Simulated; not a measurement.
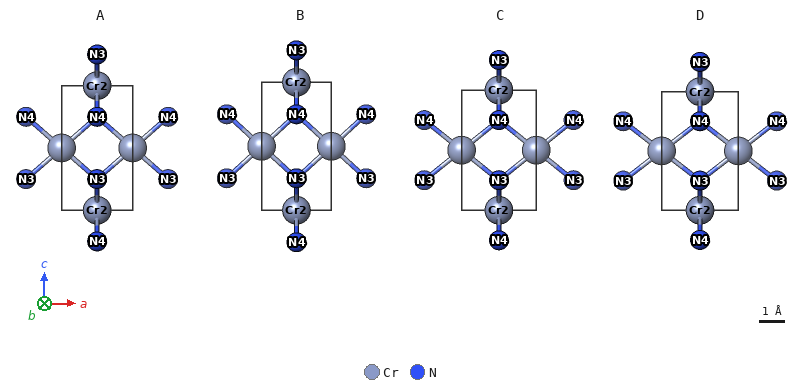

4 geometries from one relaxation of a crystal of CrN (a generated structure, set up in P4_2/mmc) (coarse preliminary run), in shuffled order. The picture is a ball-and-stick view of the cell of the calculation, seen along the b axis.

The calculation used DFT PBE, scalar-relativistic, plane waves, PAW. Settings: plane-wave cutoff 420 eV; k-point mesh 6 × 6 × 4; occupations gaussian; smearing width 0.1 eV; collinear spin; cell and atoms relaxed; force threshold 0.04 eV/Å; at most 70 steps.

Question: Put them in the order of the run, from the start to the converged end.

Answer: D, C, A, B. They are steps 0, 1, 2, 8, at +70.0 meV per atom, +32.4 meV per atom, +6.3 meV per atom relative to the last. The energy falls by 70.0 meV per atom in 5 accepted moves (8 points after the start). Pressure: −11.09 GPa at the start and 0.20 GPa at the end. The line search rejected the trial step at point 3 of the run, counted from 0. At 2 points the geometry stayed and the basis and grid were re-selected for the new cell (energy shift of 0.3 meV per atom at most each time). No atom moves by more than 0.005 Å relative to the cell. The volume changes by −11.0 %, with a = b 3.112 → 2.827 Å (−9.2 %), c 4.811 → 5.188 Å (+7.8 %). Near-neighbour distances that change, for instance: Cr–N 1.967 → 1.918 Å. Among the angles between lasting bonds that change: N–Cr–N 104.6° → 94.9°, Cr–N–Cr 104.6° → 94.9°, N–Cr–N 75.4° → 85.1°. The space group stays P4_2/mmc (No. 131).

Run time: the PBE cell relaxation behind this (4 atoms in its input) took 72 s (wall time) on one thread of Intel Xeon Platinum 8259CL (Skylake/Cascade Lake), with a peak memory of 0.47 GiB. Launch command: `dft run input.yaml --threads 1 --pin off --max-ram 2560MiB --backend cpu --events-out ev --progress --plain --runs-dir out`. The host was shared with other jobs. The program was a development build.
